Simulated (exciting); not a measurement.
# A series of single points on NbW

System: NbW (Fm-3m, 2 atoms in the cell).
Method: Kohn-Sham DFT of a periodic cell, PBEsol, all-electron LAPW+lo, shipped species files, no spin polarisation (exciting sodium).

The 7 runs differ only in the geometry, by an even scaling of the cell at fixed fractional positions. The structure was made by swapping elements on the sites of another compound; it need not be a known phase.

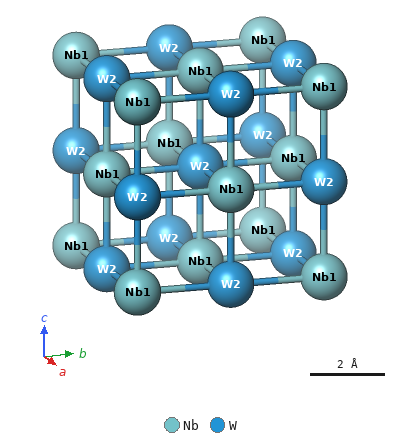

Figure 1. The structure of run 4 (ball-and-stick view of the cell 4 times as large as that of the calculation, set on its symmetry axes, seen slightly off an axis; atoms are numbered from 1 in the order of the input).

**Input of run 4**
```
<input>
  <title>NbW</title>
  <structure speciespath="./" tshift="false">
    <crystal scale="1">
      <basevect>0.000000000000 5.051773781865 5.051773781865</basevect>
      <basevect>5.051773781865 0.000000000000 5.051773781865</basevect>
      <basevect>5.051773781865 5.051773781865 0.000000000000</basevect>
    </crystal>
    <species speciesfile="Nb.xml" rmt="2.3">
      <atom coord="0.000000000000 0.000000000000 0.000000000000"/>
    </species>
    <species speciesfile="W.xml" rmt="2.3">
      <atom coord="0.500000000000 0.500000000000 0.500000000000"/>
    </species>
  </structure>
  <groundstate do="fromscratch" ngridk="9 9 9" rgkmax="9" gmaxvr="14" lmaxapw="10" lmaxmat="10" lmaxvr="8" xctype="GGA_PBE_SOL" stype="Fermi Dirac" swidth="0.00183747" nempty="18" ValenceRelativity="iora*" epsengy="1e-05" epspot="1e-05" maxscl="60" tforce="true" outputlevel="normal"/>
</input>
```

Command:
```bash
OMP_NUM_THREADS=1 exciting_smp
```

Lattice vectors (Å) and fractional positions of run 4:
```
   0.000000    2.673284    2.673284
   2.673284    0.000000    2.673284
   2.673284    2.673284    0.000000
Nb  0.000000  0.000000  0.000000
W   0.500000  0.500000  0.500000
```

Run 2 has the same physical settings and fractional positions; its lattice vectors (Å) are:
```
   0.000000    2.637154    2.637154
   2.637154    0.000000    2.637154
   2.637154    2.637154    0.000000
```

**Results, with one run withheld**

| run | volume per atom (Å³) | free energy per atom, from the lowest run given (meV) |
| --- | --- | --- |
| 1 | 17.958 | 12.81 |
| 2 | 18.340 | ? |
| 3 | 18.722 | 0.00 |
| 4 | 19.104 | 7.18 |
| 5 | 19.487 | 22.62 |
| 6 | 19.869 | 44.48 |
| 7 | 20.251 | 73.29 |

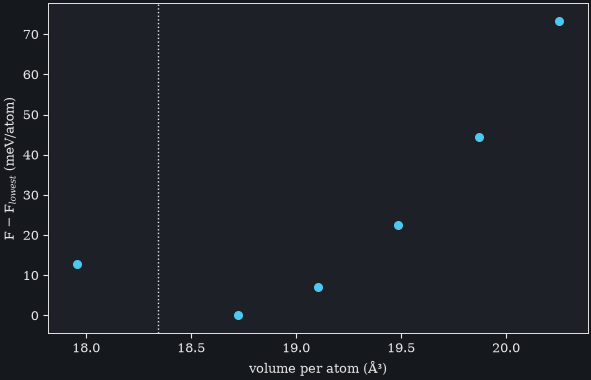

Figure 2. Free energy per atom of the runs given; the dotted line marks run 2.

What should run 2 give?

A cubic polynomial in V^(−2/3) (the Birch–Murnaghan form), fitted to the 6 runs given, misses them by at most 0.19 meV per atom. With x = V^(−2/3) − 0.13943 Å⁻², it reads F = 10.599 − 7260.4 x + 1.1839e+06 x² + 8.8621e+05 x³ (meV per atom). At run 2 it gives 1.53 meV per atom, and the run itself gives 1.41. The fit has its minimum at 18.593 Å³ per atom, where V d²F/dV² gives 185 GPa: the bulk modulus at this level, since symmetry fixes the shape and the positions.

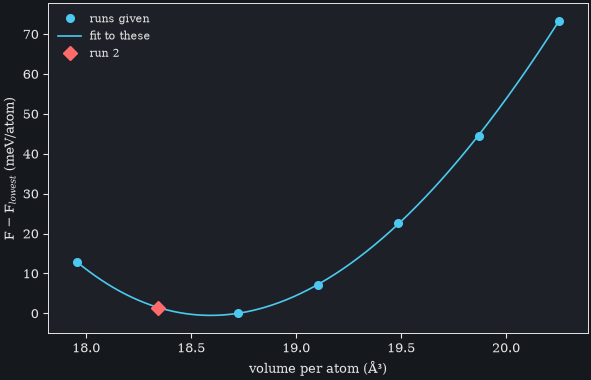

Figure 3. The fit and the withheld run.

**Some lines of the output (run 2)**
```
[...]
 Absolute change in total energy   (target) :  0.467252E-03  ( 0.100000E-04)
 Total energy                               :    -19979.69817347
 Fermi energy                               :         0.44896464
 DOS at Fermi energy (states/Ha/cell)       :        24.28709722
 Absolute change in total energy   (target) :  0.389685E-04  ( 0.100000E-04)
 Total energy                               :    -19979.69817591
 Fermi energy                               :         0.44896463
 DOS at Fermi energy (states/Ha/cell)       :        24.28707455
 Absolute change in total energy   (target) :  0.244872E-05  ( 0.100000E-04)
 Total energy                               :    -19979.69817998
 DOS at Fermi energy (states/Ha/cell)       :        24.28711702
 Absolute change in total energy   (target) :  0.406593E-05  ( 0.100000E-04)
 Total energy                               :    -19979.69817883
 DOS at Fermi energy (states/Ha/cell)       :        24.28711809
```

Notes: Spin–orbit coupling is left out, which matters for W.

Wall time of the runs with 2 atoms in the input: PBEsol single point, 68 s; PBEsol equation of state (6 runs), 63 to 83 s each. They ran on one thread of Arm Neoverse V2. This isn't a like-for-like benchmark. The hosts were shared with other jobs, which can slow a run.
